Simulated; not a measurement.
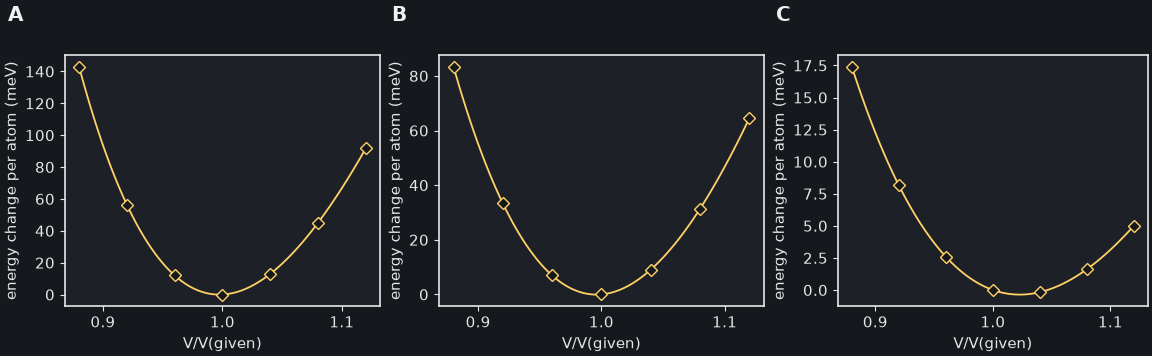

Each panel shows the energy change per atom against V/V(given) for one of these solids: Cr, Fd-3m (No. 227), 17.1 Å³/atom; Pt, Fd-3m (No. 227), 24.8 Å³/atom; Yb, Fd-3m (No. 227), 90.3 Å³/atom.

Method: plane-wave DFT, scalar-relativistic PAW made under PBE with cores redone for the functional, no dispersion; the given relaxed cell is scaled uniformly, energy at zero smearing counts from the unscaled cell, pressure at the given Fermi-Dirac smearing is positive in compression. Level: RPBE, no spin polarisation.

### Match the panels to the solids.

A is Pt (energy change per atom from 0 meV to 143 meV, V0 24.7 Å³/atom, B0 102 GPa); B is Cr (energy change per atom from 0.00 meV to 83.39 meV, V0 17.05 Å³/atom, B0 94.7 GPa); C is Yb (energy change per atom from −0.16 meV to 17.40 meV, V0 92.35 Å³/atom, B0 2.42 GPa).

For Cr, limits of the calculation: held non-magnetic: a magnetic state may lie lower.

Timing: 21 timed runs behind this (RPBE equation of state; inputs of 2 atoms) needed 0.94 to 6.3 s of wall time each (median 1.5 s), on 2 threads of Arm Neoverse V1 (where recorded). Some hosts were shared, and the program was a development build.
